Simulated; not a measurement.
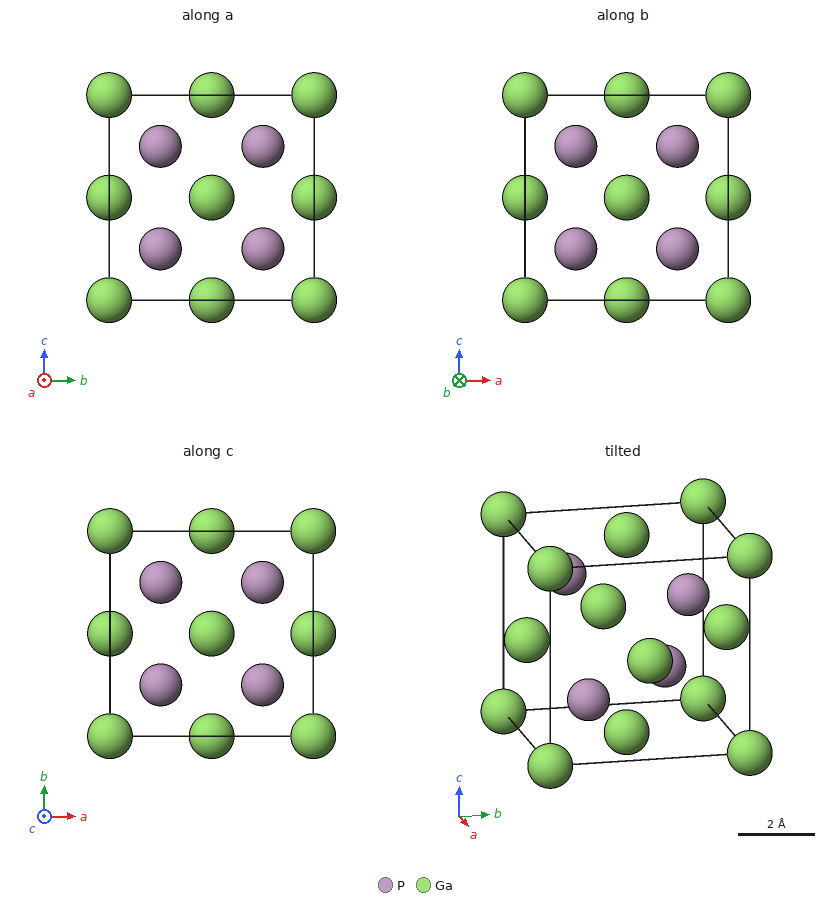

Crystal structure, spheres-only style, seen along the a axis, along the b axis, along the c axis and slightly off an axis. The lines enclose the drawn cell (a repeat of the simulation cell); boundary atoms appear with their images.

Lattice parameters: a = 5.4034 Å, b = 5.4508 Å, c = 5.4508 Å, α = 90.000°, β = 90.000°, γ = 90.000°.

Question: Convert the drawing into a CIF in P1 with every atom of the cell.

Answer:
```cif
data_structure
_symmetry_space_group_name_H-M 'P 1'
_symmetry_Int_Tables_number 1
_cell_length_a 5.4034
_cell_length_b 5.4508
_cell_length_c 5.4508
_cell_angle_alpha 90.000
_cell_angle_beta 90.000
_cell_angle_gamma 90.000
_cell_volume 160.54
loop_
_atom_site_label
_atom_site_type_symbol
_atom_site_fract_x
_atom_site_fract_y
_atom_site_fract_z
_atom_site_occupancy
P1 P 0.2500 0.7500 0.2500 1
P2 P 0.7500 0.7500 0.7500 1
Ga1 Ga 0.5000 0.5000 0.0000 1
P3 P 0.7500 0.2500 0.2500 1
Ga2 Ga 0.0000 0.5000 0.5000 1
P4 P 0.2500 0.2500 0.7500 1
Ga3 Ga 0.0000 0.0000 0.0000 1
Ga4 Ga 0.5000 0.0000 0.5000 1
```

The cell started as a structure type filled with these elements by a generator (whether the compound takes this form wasn't checked). The cell was then strained or its atoms displaced on purpose. An electronic-structure calculation with the program was run on it.

Run time: the HSE06 single point behind this (2 atoms in its input) took 36 s (wall time) on 4 threads of Intel Xeon Platinum 8259CL (Skylake/Cascade Lake). The command was `dft run input.yaml --threads 4 --pin off --max-ram 3686MiB --backend cpu --events-out ev --progress --plain --runs-dir out`. The host was shared with other jobs. The program was a development build.
